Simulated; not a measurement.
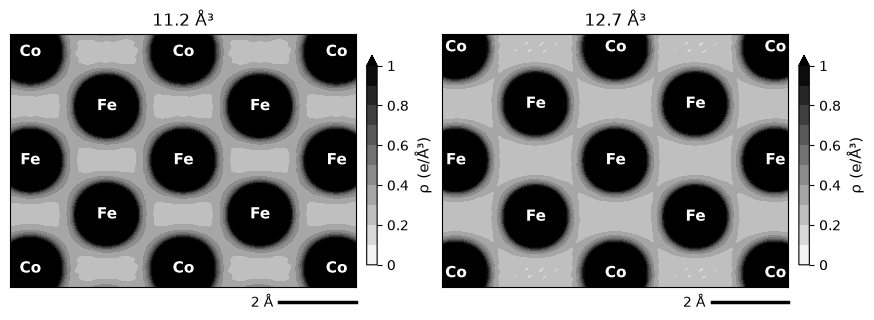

Fe3Co. The valence electron density of cells scaled evenly to different volumes (given per atom above each panel), on the (11̄0) plane of each (indices in the axes of the cell below), at one length scale and on one colour scale.

A structure generated by program, which may or may not match a known phase; spin-polarised.

All numbers below come from an electronic-structure code, DFT PBE, scalar-relativistic, plane waves, PAW.

The largest cell:

```
Fe Co
1.0
     0.00000    2.93960    2.93960
     2.93960    0.00000    2.93960
     2.93960    2.93960    0.00000
Fe Co
3 1
Direct
  0.50000 0.50000 0.50000
  0.25000 0.25000 0.25000
  0.75000 0.75000 0.75000
  0.00000 0.00000 0.00000
```

| volume (Å³/atom) | Fe–Co contact in the plane (Å) | ρ at its midpoint (e/Å³) | pressure (GPa) | largest moment (μB) | 
| --- | --- | --- | --- | --- |
| 11.20 | 2.441 | 0.366 | 6.0 | 2.61 | 
| 12.24 | 2.515 | ? | ? | ? | 
| 12.70 | 2.546 | 0.300 | −14.7 | 2.75 | 

> What values belong in the row with question marks?

Over the known rows ln ρ falls by 1.89 per Å of Fe–Co distance (the line through the two), which gives 0.318 e/Å³ at 2.515 Å; the calculation gives 0.316 e/Å³. For the pressure, a straight line in volume between the neighbouring rows gives −8.4 GPa; the calculation gives −9.8, lower because pressure rises ever faster on compression. For the largest moment, a straight line in volume between the neighbouring rows gives 2.71 μB; the calculation gives 2.71.

Run times: 3 timed runs behind this (PBE single point; inputs of 4 atoms) took 23 to 26 s of wall time each, on 4 threads of AMD EPYC (Zen 3). Launch command: `dft run input.yaml --threads 4 --pin off --max-ram 8192MiB --backend cpu --events-out ev --progress --plain --runs-dir out`. The hosts were shared, and the program was a development build.
